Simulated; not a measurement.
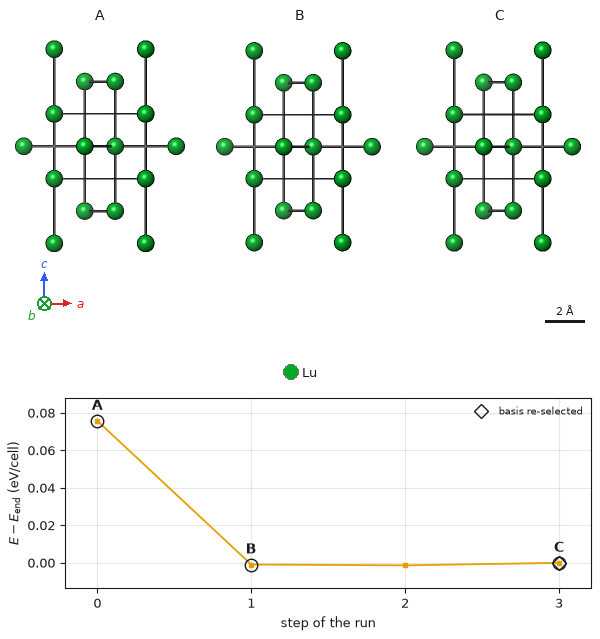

Frames of a relaxation of a crystal of Lu (a generated structure, set up in P6/mmm), marked on the history of the run. The picture is a ball-and-stick view of the cell of the calculation, seen along the b axis.

Phase: omega (AlB2-type).

Method: DFT, PBEsol, plane waves (420 eV) with PAW, scalar-relativistic. Settings: plane-wave cutoff 420 eV; k-point mesh 7 × 7 × 9; occupations fermi dirac; smearing width 0.1 eV; no spin polarisation; cell and atoms relaxed; force threshold 0.01 eV/Å; at most 60 steps.

What happens along the run?

No atom moves by more than 0.005 Å relative to the cell. Cell: a = b 5.503 → 5.324 Å (−3.3 %), c 3.374 → 3.344 Å (−0.9 %). Volume −7.2 %. Among the contacts that change: Lu–Lu 3.177 → 3.074 Å, Lu–Lu 3.597 → 3.499 Å, Lu–Lu 3.374 → 3.344 Å. The space group stays P6/mmm (No. 191). After 2 accepted moves (3 points after the start) the energy has fallen by 75.8 meV per cell of the calculation. All forces vanish by symmetry, so only the cell relaxes. The pressure goes from −3.14 to −0.03 GPa. At 1 point the geometry stayed and the basis and grid were re-selected for the new cell (energy shift of 1.3 meV per cell of the calculation at most each time). The program noted that a PAW file was made for another functional than the run's. The run took 28 s on 2 threads of Arm Neoverse V2, with other jobs on the host, peak memory 0.45 GiB. Energy changes below include the shifts from bases selected anew. From step 0 to 1: volume −7.8 %, energy −76.6 meV per cell of the calculation. From step 1 to 3: volume +0.6 %, energy +0.9 meV per cell of the calculation.

| step | E − E(0), meV/atom | pressure, GPa | volume, Å³/atom | note |
| --- | --- | --- | --- | --- |
| 0 | 0.00 | -3.14 | 29.496 |  |
| 1 | -25.55 | 0.28 | 27.195 |  |
| 2 | -25.70 | -0.01 | 27.365 |  |
| 3 | -25.25 | -0.03 | 27.365 | same geometry, new basis |
